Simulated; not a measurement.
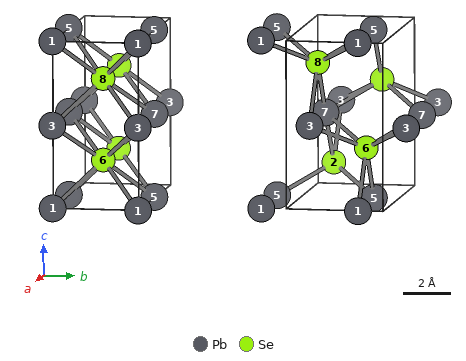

Two geometries of solid PbSe (built on the CsCl-221 type type), drawn at one scale. One is the start of a relaxation, the other its converged end. The picture is a ball-and-stick view of the cell of the calculation, seen slightly off an axis.

Method: DFT, PBEsol, plane waves, PAW. Set-up: plane-wave cutoff 420 eV; k-point mesh 2 × 6 × 2; occupations fermi dirac; smearing width 0.05 eV; no spin polarisation; cell and atoms relaxed; force threshold 0.01 eV/Å; at most 120 steps.

**Which geometry has the lower energy?**

The right one is the relaxed one. Case: shaken. The energy falls by 1.463 eV per cell of the calculation in 19 accepted moves (22 points after the start). Largest force component: 0.23 eV/Å at the start, 0.002 eV/Å at the end. Pressure: 1.00 GPa at the start and 0.01 GPa at the end. The line search rejected the trial step at point 3 of the run, counted from 0. At 2 points the geometry stayed and the basis and grid were re-selected for the new cell (energy shift of 4.2 meV per cell of the calculation at most each time). The largest move relative to the cell is that of a Se atom, 1.25 Å along [0 −3 1]. Largest moves by element: Se 1.25 Å, Pb 1.08 Å. Cell: a 7.433 → 7.422 Å (−0.1 %), b 3.748 → 4.239 Å (+13.1 %), c 7.289 → 7.329 Å (+0.5 %), α 89.8° → 90.0°, β 89.6° → 90.0°. Volume +13.5 %. Some distances before and after: Pb–Se 3.190 → 5.279 Å, Pb–Se 3.214 → 5.279 Å, Pb–Se 3.238 → 5.281 Å, Pb–Se 3.182 → 5.203 Å. Near contacts open: Pb–Se (3.18 → 5.20 Å), Pb–Se (3.19 → 5.28 Å), Pb–Se (3.20 → 5.20 Å). Bond angles that change, for instance: Se–Pb–Se 108.4° → 177.3°, Se–Pb–Se 108.9° → 177.3°, Pb–Se–Pb 179.7° → 132.8°. The space group (tolerance 0.01 Å) goes from P1 (No. 1) to Cmc2_1 (No. 36).

Limits of the set-up: the k-point mesh may be coarse for a cell with partly filled bands.

Cost: the PBEsol relaxation behind this (8 atoms in its input) took 3.9 min of wall time on 2 threads of Arm Neoverse V2, with a peak memory of 0.63 GiB. Launch command: `dft run input.yaml --threads 2 --pin off --max-ram 2211MiB --backend cpu --events-out ev --progress --plain --runs-dir out`. The host was shared with other jobs. The program was a development build.
